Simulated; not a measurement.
Run report: SiO₂, geometry relaxation (part 2 of 2)

Continued. System: SiO₂ (3 atoms in the cell). Method: DFT, r2SCAN+rVV10, plane waves, PAW, no spin polarisation; cutoff 500 eV, 10×10×10 k-mesh, Fermi–Dirac smearing of 0.03 eV. The structure was built on a prototype by a generator. The geometry comes from this level: PBEsol.

Geometry of the input (Å; fractional positions):
```
1.3395  0.7733  5.2738
-1.3395  0.7733  5.2738
0.0000  -1.5467  5.2738
Si 0.0000  0.0000  0.0000
O  0.7243  0.7243  0.7243
O  0.2757  0.2757  0.2757
```

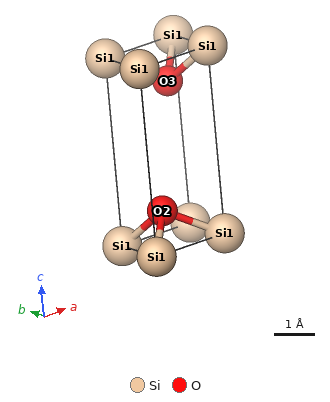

**Figure 1.** The geometry at step 4 of the log (ball-and-stick view of the reduced cell, seen slightly off an axis; atoms are numbered from 1 in the order of the input).

The program's output, continued
```
relax step   7: F+E_penalty+E_count = -1778.12462453 eV  Δ(F+E_penalty+E_count) = -4.914e-4 eV  max|allowed force component| = 1.595e-2 eV/Å  Δτ_max = 0.0114 Å  P = -0.154 GPa  Ω = 27.884 Å³  energy of the carried Pulay correction = +2.679e-3 eV  (4 SCF iters, dr2 threshold 3.00e-7 eV, accepted)
Crystal: 3 atoms, lattice volume = 27.885 Å³
rVV10 density: all electrons in the spheres
iter 1 solved again at ethr=2.50e-8 eV; its pass at ethr=3.10e-3 eV (dr2=4.00e-6 eV) is discarded
SCF iter   1: F=—  HF=-1778.124633 eV  |F-HF|=—  |Δ(HF+E_count)|=         —  Δρ=1.67e-4  dr2=3.67e-6  dr2_τ=4.24e-5  ethr=2.50e-8  ⟨swp⟩=2.6  Hψ=9696  notcnv=0
automatic band count: iteration 1 solves 11 bands in place of 12: the levels show a gap, and the empty bands left out lie too high to hold charge; the band table lists the bands solved (type scf.n_extra_bands for more)
preconditioner: auto → none  [insulator: Δε(μ)=7.234 eV  Ē_g=19.565 eV  σ=0.030 eV  W_gap=1.00  n_scr=2 (ndim 8)  ℏωp=28.1 eV  f_vac=0.057  D(μ)=0.00/eV (n_scr^D=0)  ε∞_Penn≈3.1]
SCF iter   2: F=—  HF=-1778.124635 eV  |F-HF|=—  |Δ(HF+E_count)|=   2.01e-6  Δρ=6.14e-5  dr2=2.91e-7  dr2_τ=8.10e-8  ethr=2.29e-8  ⟨swp⟩=2.0  Hψ=2186  notcnv=0
SCF iter   3: F=-1778.124635 eV  HF=-1778.124635 eV  |F-HF|=2.57e-8  |Δ(HF+E_count)|=   1.42e-7  Δρ=2.59e-5  dr2=4.91e-8  dr2_τ=1.25e-8  ethr=4.02e-10  ⟨swp⟩=5.4  Hψ=5303  notcnv=0
SCF 8 converged in 3 iterations: F = -1778.124635 eV  dr2 = 4.91e-8
relax step   8: F+E_penalty+E_count = -1778.12463522 eV  Δ(F+E_penalty+E_count) = -1.070e-5 eV  max|allowed force component| = 4.482e-4 eV/Å  Δτ_max = 0.0008 Å  P = -0.006 GPa  Ω = 27.885 Å³  energy of the carried Pulay correction = +2.679e-3 eV  (3 SCF iters, dr2 threshold 6.43e-8 eV, accepted)
Basis set: ecut = 500 eV, 689 PW (Γ), FFT grids on a1−a3, a2−a3, a3, exchange–correlation on 96×96×160 points (64 copies of the dense FFT grid, shifted against one another)
rVV10 density: all electrons in the spheres
Initial wavefunctions: pseudopotential atomic-orbital guess (no wavefunctions were taken with the density)
iter 1 solved again at ethr=4.96e-7 eV; its pass at ethr=3.10e-3 eV (dr2=7.94e-5 eV) is discarded
SCF iter   1: F=—  HF=-1778.121239 eV  |F-HF|=—  |Δ(HF+E_count)|=         —  Δρ=6.83e-4  dr2=1.14e-5  dr2_τ=7.39e-5  ethr=4.96e-7  ⟨swp⟩=3.0  Hψ=14484  notcnv=0
preconditioner: auto → none  [insulator: Δε(μ)=7.234 eV  Ē_g=20.371 eV  σ=0.030 eV  W_gap=1.00  n_scr=2 (ndim 8)  ℏωp=28.1 eV  f_vac=0.056  D(μ)=0.00/eV (n_scr^D=0)  ε∞_Penn≈2.9]
SCF iter   2: F=—  HF=-1778.121320 eV  |F-HF|=—  |Δ(HF+E_count)|=   8.09e-5  Δρ=3.39e-4  dr2=2.89e-6  dr2_τ=6.48e-6  ethr=7.10e-8  ⟨swp⟩=2.2  Hψ=2321  notcnv=0
SCF iter   3: F=—  HF=-1778.121328 eV  |F-HF|=—  |Δ(HF+E_count)|=   8.07e-6  Δρ=6.16e-5  dr2=6.97e-7  dr2_τ=1.14e-7  ethr=1.81e-8  ⟨swp⟩=2.0  Hψ=2320  notcnv=0
SCF iter   4: F=—  HF=-1778.121328 eV  |F-HF|=—  |Δ(HF+E_count)|=   6.48e-7  Δρ=7.61e-6  dr2=4.38e-9  dr2_τ=2.75e-9  ethr=4.35e-9  ⟨swp⟩=2.1  Hψ=2088  notcnv=0
SCF iter   5: F=—  HF=-1778.121328 eV  |F-HF|=—  |Δ(HF+E_count)|=   8.64e-9  Δρ=1.93e-6  dr2=4.08e-10  dr2_τ=1.59e-10  ethr=2.74e-11  ⟨swp⟩=2.0  Hψ=2320  notcnv=0
SCF iter   6: F=—  HF=-1778.121328 eV  |F-HF|=—  |Δ(HF+E_count)|=  7.66e-11  Δρ=5.72e-7  dr2=5.11e-11  dr2_τ=7.51e-12  ethr=2.55e-12  ⟨swp⟩=2.1  Hψ=2077  notcnv=0
SCF iter   7: F=-1778.121328 eV  HF=-1778.121328 eV  |F-HF|=2.27e-13  |Δ(HF+E_count)|=  4.55e-12  Δρ=1.36e-7  dr2=1.83e-12  dr2_τ=4.35e-13  ethr=1.00e-12  ⟨swp⟩=6.5  Hψ=6364  notcnv=0
SCF 9 converged in 7 iterations: F = -1778.121328 eV  dr2 = 1.83e-12
relax step   9: F+E_penalty+E_count = -1778.12132840 eV  Δ(F+E_penalty+E_count) = +3.307e-3 eV  max|allowed force component| = 3.401e-3 eV/Å  Δτ_max = 0.0000 Å  P = +0.053 GPa  Ω = 27.885 Å³  stress off target by 5.96e-2 GPa  SCF on the basis re-selected at this cell (its energy is not comparable with the rows above)  (7 SCF iters)
basis re-selected at this cell: Δ(F+E_penalty+E_count) = +3.307e-3 eV, ΔP = +0.058 GPa vs the last step (what re-selecting the basis moved, of the pressure what is left beyond the Pulay correction that the steps carried, after the strain that the cell walked since its last selection, with what the two solves' SCF thresholds leave and, on support functions, any second-order correction that the steps lacked; it is no measure of the basis error at this ecutwfc). The dense FFT grid was sized anew with the basis: this SCF ran on 24×24×40 points, the steps before it on 24×24×45, so part of this shift can come from that change (see relax.cell in the input reference). This SCF's stress stands 5.96e-2 GPa from its target on what of the cell is left free (relax.cell.stress_tol is 5.00e-2 GPa) and its largest allowed force component is 3.40e-3 eV/Å (relax.f_tol is 1.00e-2 eV/Å): not within both, so this SCF does not close the relaxation
Crystal: 3 atoms, lattice volume = 27.891 Å³
rVV10 density: all electrons in the spheres
iter 1 solved again at ethr=3.45e-9 eV; its pass at ethr=3.10e-3 eV (dr2=5.52e-7 eV) is discarded
SCF iter   1: F=—  HF=-1778.121325 eV  |F-HF|=—  |Δ(HF+E_count)|=         —  Δρ=4.24e-5  dr2=4.55e-7  dr2_τ=6.74e-7  ethr=3.45e-9  ⟨swp⟩=2.5  Hψ=9472  notcnv=0
automatic band count: iteration 1 solves 11 bands in place of 12: the levels show a gap, and the empty bands left out lie too high to hold charge; the band table lists the bands solved (type scf.n_extra_bands for more)
preconditioner: auto → none  [insulator: Δε(μ)=7.232 eV  Ē_g=19.562 eV  σ=0.030 eV  W_gap=1.00  n_scr=2 (ndim 8)  ℏωp=28.1 eV  f_vac=0.056  D(μ)=0.00/eV (n_scr^D=0)  ε∞_Penn≈3.1]
SCF iter   2: F=—  HF=-1778.121326 eV  |F-HF|=—  |Δ(HF+E_count)|=   2.86e-7  Δρ=1.21e-5  dr2=1.51e-8  dr2_τ=1.02e-8  ethr=2.85e-9  ⟨swp⟩=2.0  Hψ=2140  notcnv=0
SCF iter   3: F=-1778.121326 eV  HF=-1778.121326 eV  |F-HF|=9.19e-10  |Δ(HF+E_count)|=   5.66e-9  Δρ=5.16e-6  dr2=3.61e-9  dr2_τ=3.26e-10  ethr=5.55e-11  ⟨swp⟩=5.0  Hψ=5139  notcnv=0
SCF 10 converged in 3 iterations: F = -1778.121326 eV  dr2 = 3.61e-9
relax step  10: F+E_penalty+E_count = -1778.12132575 eV  Δ(F+E_penalty+E_count) = +2.644e-6 eV  max|allowed force component| = 2.641e-4 eV/Å  Δτ_max = 0.0000 Å  P = +0.001 GPa  Ω = 27.891 Å³  energy of the carried Pulay correction = -3.586e-6 eV  (3 SCF iters, dr2 threshold 8.88e-9 eV, accepted)
rVV10 density: all electrons in the spheres
iter 1 solved again at ethr=4.06e-7 eV; its pass at ethr=3.10e-3 eV (dr2=6.50e-5 eV) is discarded
SCF iter   1: F=—  HF=-1778.121329 eV  |F-HF|=—  |Δ(HF+E_count)|=         —  Δρ=5.13e-6  dr2=4.19e-9  dr2_τ=4.64e-10  ethr=4.06e-7  ⟨swp⟩=3.0  Hψ=14490  notcnv=0
eigensolver tolerance schedule: the retry pair's looser diagonalisation over-reported the residual by 15532.00 of it (diagonalisation noise at an unbounded share of the residual, at the tolerance the schedule requests for it); recorded, not acted on — ethr = c·dr2/N_el stays at c = 1.0e-1
preconditioner: auto → none  [insulator: Δε(μ)=7.232 eV  Ē_g=20.368 eV  σ=0.030 eV  W_gap=1.00  n_scr=2 (ndim 8)  ℏωp=28.1 eV  f_vac=0.056  D(μ)=0.00/eV (n_scr^D=0)  ε∞_Penn≈2.9]
SCF iter   2: F=—  HF=-1778.121328 eV  |F-HF|=—  |Δ(HF+E_count)|=   1.43e-6  Δρ=3.49e-6  dr2=1.22e-9  dr2_τ=2.98e-10  ethr=2.62e-11  ⟨swp⟩=3.7  Hψ=3289  notcnv=0
SCF iter   3: F=—  HF=-1778.121328 eV  |F-HF|=—  |Δ(HF+E_count)|=  2.50e-10  Δρ=1.13e-6  dr2=2.13e-10  dr2_τ=2.86e-11  ethr=7.63e-12  ⟨swp⟩=2.2  Hψ=2083  notcnv=0
SCF iter   4: F=-1778.121328 eV  HF=-1778.121328 eV  |F-HF|=1.41e-11  |Δ(HF+E_count)|=  9.21e-11  Δρ=2.54e-7  dr2=1.98e-11  dr2_τ=1.57e-12  ethr=1.00e-12  ⟨swp⟩=5.0  Hψ=7572  notcnv=0
SCF 11 converged in 4 iterations: F = -1778.121328 eV  dr2 = 1.98e-11
relax step  11: F+E_penalty+E_count = -1778.12132769 eV  Δ(F+E_penalty+E_count) = -1.940e-6 eV  max|allowed force component| = 2.838e-4 eV/Å  Δτ_max = 0.0000 Å  P = +0.001 GPa  Ω = 27.891 Å³  stress off target by 2.89e-3 GPa  SCF on the basis re-selected at this cell (its energy is not comparable with the rows above)  (4 SCF iters)
```

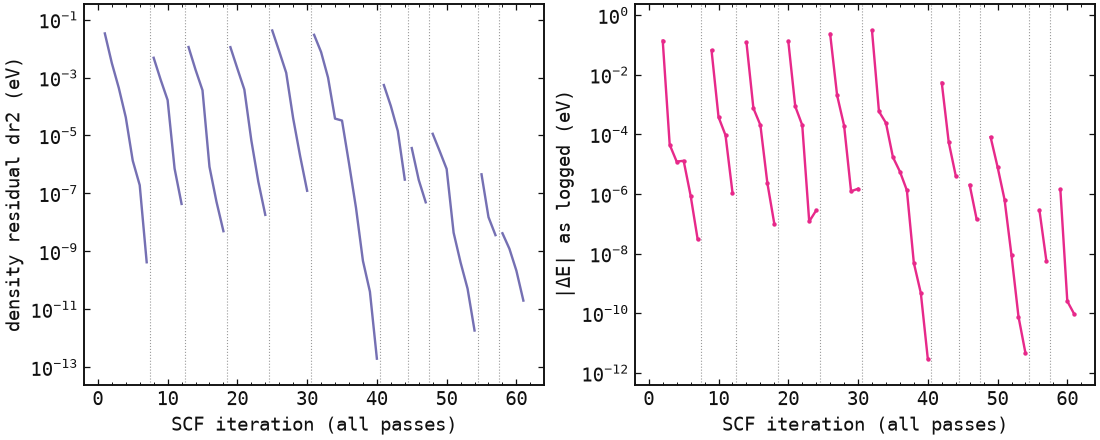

**Figure 2.** Convergence of the self-consistent field: density residual dr2 and size of the energy change against the SCF iteration. The dotted lines part the SCF passes of the relaxation: geometry steps, rejected trials and re-solves on a re-selected basis. The 11 passes take 3 to 10 iterations each, 61 in all.

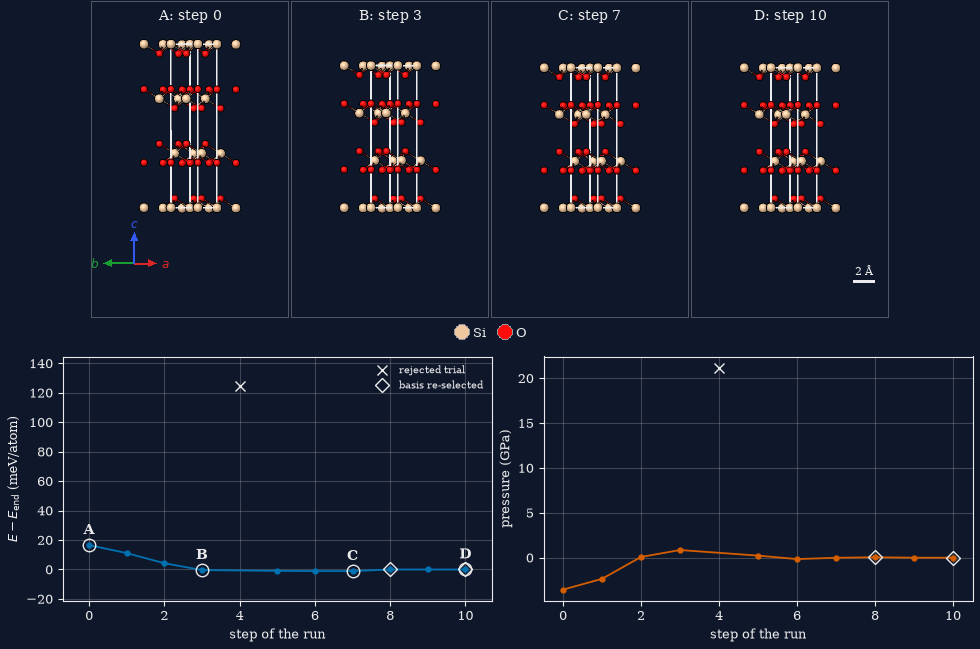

**Figure 3.** Frames of the relaxation (ball-and-stick view of the cell 3 times as large as that of the calculation, set on its symmetry axes, repeated 2 × 2 × 1, seen at an oblique angle) above the curves, on which the letters mark them (the first geometry is step 0 here and step 1 in the log).

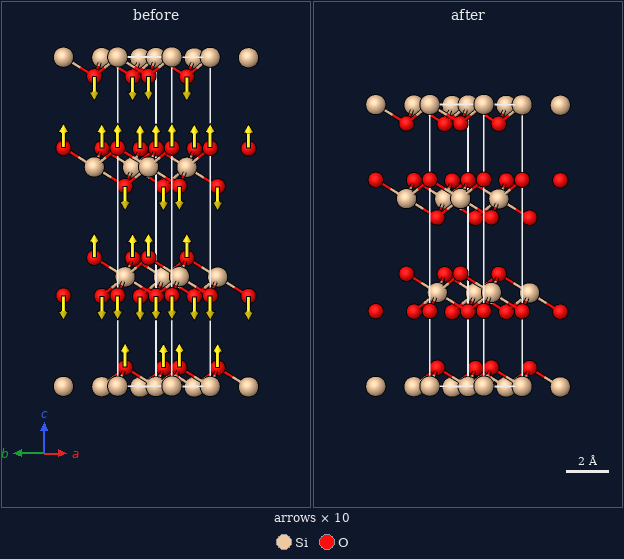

**Figure 4.** Before (left) and after (right) the relaxation, at one scale (ball-and-stick view of the cell 3 times as large as that of the calculation, set on its symmetry axes, repeated 2 × 2 × 1, seen at an oblique angle). The yellow arrows give the displacements (without the part carried along by the change of the cell), magnified 10 times. After 8 geometry steps the energy has fallen by 16.5 meV per atom. Largest force component: 0.29 eV/Å at the start, 0.00028 eV/Å at the end. Pressure: −3.56 GPa at the start and 0.00 GPa at the end. The line search rejected the trial step at point 4 (counted from 0) and went back. The largest moves relative to the cell, 0.12 Å, are those of O2 and O3. Si stays in place. The drawn cell changes as follows: a = b 2.679 → 2.671 Å (−0.3 %), c 15.821 → 13.540 Å (−14.4 %); the volume changes by −14.9 %. Among the contacts that change: Si1–O2 1.796 → 1.787 Å. The space group stays R-3m (No. 166). The energy change given includes the shifts at the re-selections in mid-walk, which come without any move. A last SCF at the same geometry on a re-selected plane-wave basis shifts the energy by next to nothing (0.0 meV per atom). (Atoms are counted from 1 in the order of the input.)

```
basis re-selected at this cell: Δ(F+E_penalty+E_count) = -1.940e-6 eV, ΔP = +0.000 GPa vs the last step (what re-selecting the basis moved, of the pressure what is left beyond the Pulay correction that the steps carried, after the strain that the cell walked since its last selection, with what the two solves' SCF thresholds leave and, on support functions, any second-order correction that the steps lacked; it is no measure of the basis error at this ecutwfc). This SCF's stress stands 2.89e-3 GPa from its target on what of the cell is left free (relax.cell.stress_tol is 5.00e-2 GPa) and its largest allowed force component is 2.84e-4 eV/Å (relax.f_tol is 1.00e-2 eV/Å): within both
SCF converged after 4 iterations
Free energy (F): -1778.121328 eV
Harris-Foulkes:  -1778.121328 eV  (|F-HF|=1.41e-11)
Internal energy: -1778.121328 eV  (E = F + TS)
E sigma→0 (E₀):  -1778.121328 eV
Fermi energy:    9.719177 eV
--- Per-component energies (eV) ---
  E_band       = -26.812894
  E_kinetic    = 408.688929
  E_local      = -839.423022  (includes V_loc(G=0)·N_el)
  E_nonlocal   = 115.809345
  E_hartree    = 308.498707
  E_xc         = -201.092142
  E_vxc        = -267.130115  (∫ρ·V_xc dr)
  E_paw        = -840.676653  (= ΣΔE_a)
  E_vpaw       = -78.128815  (= ΣTr[D̂ρ^β])
  E_aug_tail   = 0.001552  (compensation charges beyond the density's cutoff)
  E_vtau       = 16.371684  (kinetic-family band-sum trace: ∫τ·v_τ [+ j·A + Jᵃ·Aᵃ] dr)
  E_ewald      = -729.787729
  E_core_change = -0.140315  (= ΣΔE_core)
  E_smearing   = -0.000000  (= −TS)
  E_closure    = 0.000000  (closes the sum)
  Σ components = -1778.121328   (vs F -1778.121328, Δ=0.00e0)
--- Forces (eV/Å), atoms counted from 1 ---
  atom   1  Si     0.00000000     0.00000000    -0.00000000
  atom   2  O      0.00000000     0.00000000    -0.00028381
  atom   3  O      0.00000000    -0.00000000     0.00028381
  max |Σ_I F_I| component: 3.29e-31 eV/Å
--- Stress (GPa, compression-positive) ---
        0.002886       0.000000       0.000000
        0.000000       0.002886       0.000000
        0.000000       0.000000      -0.002375
  P = ⅓ Tr σ = 0.0011 GPa (0.011 kbar)
--- Relaxed structure (9 steps of the walk, 8 accepted, 2 SCFs on fresh bases) ---
  F+E_penalty+E_count = -1778.12132769 eV   max|allowed force component| = 2.838e-4 eV/Å   (the final SCF, on the basis selected at the relaxed cell)
  cell:  # Å, volume = 27.8906 Å³
    - [1.3356432024317348, 0.7711339609169179, 4.513219472359213]
    - [-1.3356432024317348, 0.7711339609169179, 4.513219472359213]
    - [-1.816760923898441e-33, -1.5422679264788506, 4.51321947156556]
  atoms:
    - { symbol: Si, position: [-4.642437758484944e-28, -4.642438397521286e-28, 9.284875427028251e-28] }
    - { symbol: O, position: [0.7332916586175099, 0.7332916586175099, 0.73329165861751] }
    - { symbol: O, position: [0.26670834138249, 0.26670834138249, 0.26670834138249] }
```

Trajectory as extended XYZ (Å, eV, eV/Å), 11 frames, from step=1 to step=11
```
3
Lattice="1.3395 0.7733 5.2738 -1.3395 0.7733 5.2738 0.0000 -1.5467 5.2738" Properties=species:S:1:pos:R:3:forces:R:3 step=1 energy=-1778.07170 pressure_GPa=-3.56
Si    0.0000    0.0000    0.0000    0.0000   0.0000   0.0000
O     0.0000    0.0000   11.4596    0.0000   0.0000  -0.2931
O     0.0000    0.0000    4.3617    0.0000   0.0000   0.2931
3
Lattice="1.3377 0.7723 5.0965 -1.3377 0.7723 5.0965 0.0000 -1.5447 5.0965" Properties=species:S:1:pos:R:3:forces:R:3 step=2 energy=-1778.08794 pressure_GPa=-2.35
Si    0.0000    0.0000    0.0000    0.0000   0.0000   0.0000
O     0.0000    0.0000   11.1006    0.0000   0.0000  -0.1337
O     0.0000    0.0000    4.1888    0.0000   0.0000   0.1337
3
Lattice="1.3348 0.7707 4.8391 -1.3348 0.7707 4.8391 0.0000 -1.5413 4.8391" Properties=species:S:1:pos:R:3:forces:R:3 step=3 energy=-1778.10855 pressure_GPa=0.08
Si    0.0000    0.0000    0.0000    0.0000   0.0000   0.0000
O     0.0000    0.0000   10.5784    0.0000   0.0000   0.1341
O     0.0000    0.0000    3.9389    0.0000   0.0000  -0.1341
3
Lattice="1.3352 0.7709 4.5816 -1.3352 0.7709 4.5816 0.0000 -1.5417 4.5816" Properties=species:S:1:pos:R:3:forces:R:3 step=4 energy=-1778.12250 pressure_GPa=0.85
Si    0.0000    0.0000    0.0000    0.0000   0.0000   0.0000
O     0.0000    0.0000   10.0604    0.0000   0.0000   0.1776
O     0.0000    0.0000    3.6843    0.0000   0.0000  -0.1776
3
Lattice="1.2687 0.7325 4.4761 -1.2687 0.7325 4.4761 0.0000 -1.4650 4.4761" Properties=species:S:1:pos:R:3:forces:R:3 step=5 energy=-1777.74767 pressure_GPa=21.19 accepted=F
Si    0.0000    0.0000    0.0000    0.0000   0.0000   0.0000
O     0.0000    0.0000    9.9241    0.0000   0.0000  -1.2653
O     0.0000    0.0000    3.5042    0.0000   0.0000   1.2653
3
Lattice="1.3358 0.7713 4.4567 -1.3358 0.7713 4.4567 0.0000 -1.5425 4.4567" Properties=species:S:1:pos:R:3:forces:R:3 step=6 energy=-1778.12413 pressure_GPa=0.23
Si    0.0000    0.0000    0.0000    0.0000   0.0000   0.0000
O     0.0000    0.0000    9.8146    0.0000   0.0000   0.0010
O     0.0000    0.0000    3.5557    0.0000   0.0000  -0.0010
3
Lattice="1.3357 0.7712 4.5115 -1.3357 0.7712 4.5115 0.0000 -1.5424 4.5115" Properties=species:S:1:pos:R:3:forces:R:3 step=7 energy=-1778.12462 pressure_GPa=-0.15
Si    0.0000    0.0000    0.0000    0.0000   0.0000   0.0000
O     0.0000    0.0000    9.9253    0.0000   0.0000  -0.0159
O     0.0000    0.0000    3.6091    0.0000   0.0000   0.0159
3
Lattice="1.3356 0.7711 4.5128 -1.3356 0.7711 4.5128 0.0000 -1.5422 4.5128" Properties=species:S:1:pos:R:3:forces:R:3 step=8 energy=-1778.12463 pressure_GPa=-0.01
Si    0.0000    0.0000    0.0000    0.0000   0.0000   0.0000
O     0.0000    0.0000    9.9276    0.0000   0.0000   0.0004
O     0.0000    0.0000    3.6108    0.0000   0.0000  -0.0004
3
Lattice="1.3356 0.7711 4.5128 -1.3356 0.7711 4.5128 0.0000 -1.5422 4.5128" Properties=species:S:1:pos:R:3:forces:R:3 step=9 energy=-1778.12133 pressure_GPa=0.05
Si    0.0000    0.0000    0.0000    0.0000   0.0000   0.0000
O     0.0000    0.0000    9.9276    0.0000   0.0000   0.0034
O     0.0000    0.0000    3.6108    0.0000   0.0000  -0.0034
3
Lattice="1.3356 0.7711 4.5132 -1.3356 0.7711 4.5132 0.0000 -1.5423 4.5132" Properties=species:S:1:pos:R:3:forces:R:3 step=10 energy=-1778.12133 pressure_GPa=0.00
Si    0.0000    0.0000    0.0000    0.0000   0.0000   0.0000
O     0.0000    0.0000    9.9285    0.0000   0.0000  -0.0003
O     0.0000    0.0000    3.6111    0.0000   0.0000   0.0003
3
Lattice="1.3356 0.7711 4.5132 -1.3356 0.7711 4.5132 0.0000 -1.5423 4.5132" Properties=species:S:1:pos:R:3:forces:R:3 step=11 energy=-1778.12133 pressure_GPa=0.00
Si    0.0000    0.0000    0.0000    0.0000   0.0000   0.0000
O     0.0000    0.0000    9.9285    0.0000   0.0000  -0.0003
O     0.0000    0.0000    3.6111    0.0000   0.0000   0.0003
```

Run time: the r2SCAN+rVV10 relaxation behind this (3 atoms in its input) took 45 s on 2 threads of Arm Neoverse V2, with a peak memory of 0.48 GiB. Command: `dft run input.yaml --threads 2 --pin off --max-ram 2211MiB --backend cpu --events-out ev --progress --plain --runs-dir out`. The host was shared with other jobs. The program was a development build.
